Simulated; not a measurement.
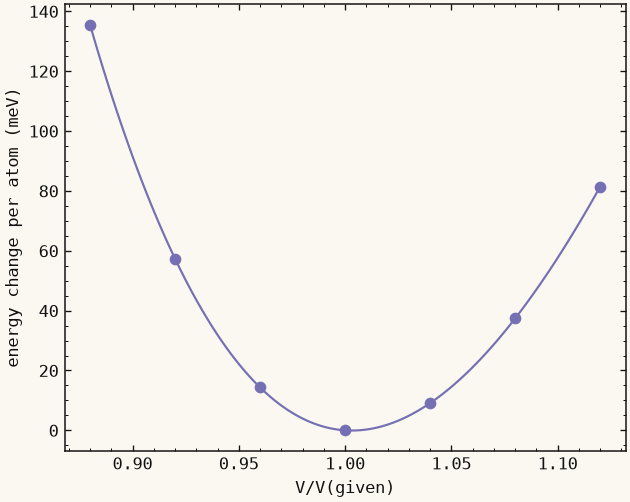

The figure shows the energy change per atom against V/V(given).

Computed with an electronic-structure code: plane-wave DFT, scalar-relativistic PAW made under PBE with cores redone for the functional, no dispersion; the given relaxed cell is scaled uniformly, energy at zero smearing counts from the unscaled cell, pressure at the given Fermi-Dirac smearing is positive in compression. Level: revPBE, no spin polarisation.

Q: For which of these solids was it computed?
A. Cu, Fm-3m (No. 225), 12.3 Å³/atom
B. Sc, Pm-3m (No. 221), 27.2 Å³/atom
C. Cr, Pm-3m (No. 221), 13.0 Å³/atom

A: C, Cr: energy change per atom from 0 meV to 136 meV, V0 13.06 Å³/atom, B0 177 GPa. The others give: Sc, energy change per atom from 0.00 meV to 44.40 meV, V0 27.11 Å³/atom, B0 33.3 GPa; Cu, energy change per atom from 0.00 meV to 92.46 meV, V0 12.26 Å³/atom, B0 129 GPa.

For Cr, limits of the calculation: held non-magnetic: a magnetic state may lie lower.

Timing: 21 timed runs behind this (revPBE equation of state) took 0.55 to 1.9 s of wall time each (median 0.86 s), on 2 to 4 threads (processor not recorded). The program was a development build.
